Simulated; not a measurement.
```xyz
9
Lattice="-1.5386 2.6650 0.0000 3.0772 0.0000 0.0000 0.0000 0.0000 -11.5732" Properties=species:S:1:pos:R:3 pbc="T T T"
Mo    0.0000    0.0000  -11.4816
Mo    1.5386    0.8883   -7.6239
Mo    0.0000    1.7766   -3.7660
N     0.0000    0.0000   -8.8157
N     1.5386    0.8883   -4.9580
N     0.0000    1.7766   -1.1003
N     0.0000    1.7766  -10.6418
N     0.0000    0.0000   -6.7840
N     1.5386    0.8883   -2.9263
```

Space group R3m; computed without spin polarisation.

Computed with DFT r2SCAN+D3(BJ), scalar-relativistic, plane waves, PAW.

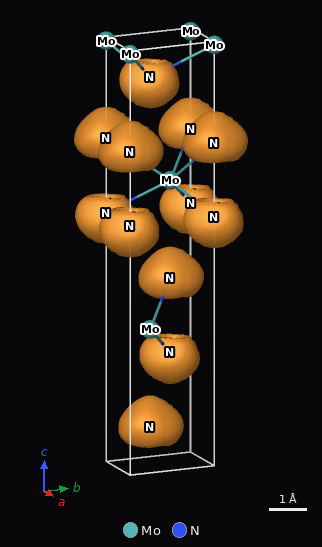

MoN$_{2}$. Isosurface of the electron localisation function at 0.75 (orange), seen slightly off an axis. Core shells and regions of very low density are left out. Sticks mark near contacts.

In a PAW calculation such maps are meaningful between the atoms, not at the nuclei.

What do the ELF domains correspond to?

Answer. At this value the surface marks out six regions wrapped around N (the valence shell of each), counted in one cell of 9 atoms. Regions shared between cells count once. Along the contacts the grid gives the following. Mo–N (1.97 Å): the ELF peaks at about 0.80 in the valence shell of N, 0.6 Å from its nucleus, and drops to about 0.35 between the two atoms. Mo–N (2.14 Å): the ELF peaks at about 0.85 in the valence shell of N, 0.6 Å from its nucleus, and is about 0.30 at the midpoint.

Does the calculation give a band gap?

Answer. It has no gap at the Fermi level in this calculation; for some compounds with open d or f shells that is a failure of the functional, or of the magnetic order tried, and not a property.

Run time: a run of the r2SCAN+D3(BJ) cell relaxation behind this (3 atoms in its input) needed 67 s of wall time on 2 threads of Intel Xeon 6975P-C (Granite Rapids), with a peak memory of 0.88 GiB. Command: `dft run input.yaml --threads 2 --pin off --max-ram 5120MiB --backend cpu --events-out ev --progress --plain --runs-dir out`. The host was shared, so the time is rough. The program was a development build.
